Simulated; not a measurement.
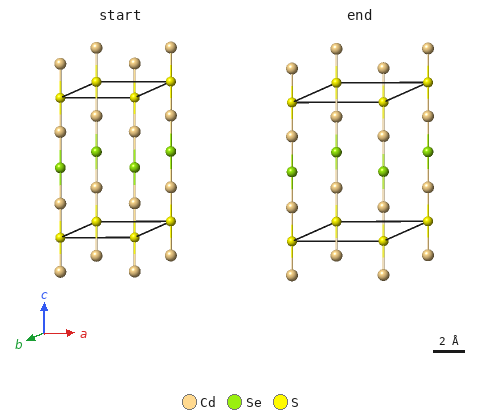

The structure of solid Cd₂SeS (a generated structure, set up in P6/mmm) before (left) and after (right) a relaxation, at one scale.

A ball-and-stick model of the cell of the calculation, seen from a free direction.

These are results of an electronic-structure code, DFT PBE, scalar-relativistic, plane waves, PAW, not measurements. Settings: plane-wave cutoff 420 eV; k-point mesh 12 × 12 × 6; occupations gaussian; smearing width 0.1 eV; no spin polarisation; cell and atoms relaxed; force threshold 0.01 eV/Å; at most 80 steps.

### What changed between the two?

The run was cut off at its time limit before it had confirmed the relaxation, so the last structure need not be the relaxed one. The largest moves relative to the cell, 0.005 Å, are those of Cd atoms. S and Se stay in place. The drawn cell changes as follows: a = b 4.864 → 5.984 Å (+23.0 %), c 9.429 → 9.368 Å (−0.6 %); the volume changes by +50.4 %. Near-neighbour distances that change, for instance: Cd–Se 2.416 → 2.395 Å, Cd–S 2.298 → 2.289 Å. The space group stays P6/mmm (No. 191). Over 11 accepted moves (12 points after the start) the energy falls by 23.2 meV per atom. Largest force component: 0.042 eV/Å at the start, 0.00028 eV/Å at the end. The pressure goes from −0.06 to 0.00 GPa. At 1 point the geometry stayed and the basis and grid were re-selected for the new cell (energy shift of 2.7 meV per atom at most each time). Cost: 3.9 min on 1 thread of Intel(R) Xeon(R) 6975P-C (Granite Rapids), with other jobs on the host, peak memory 0.87 GiB.
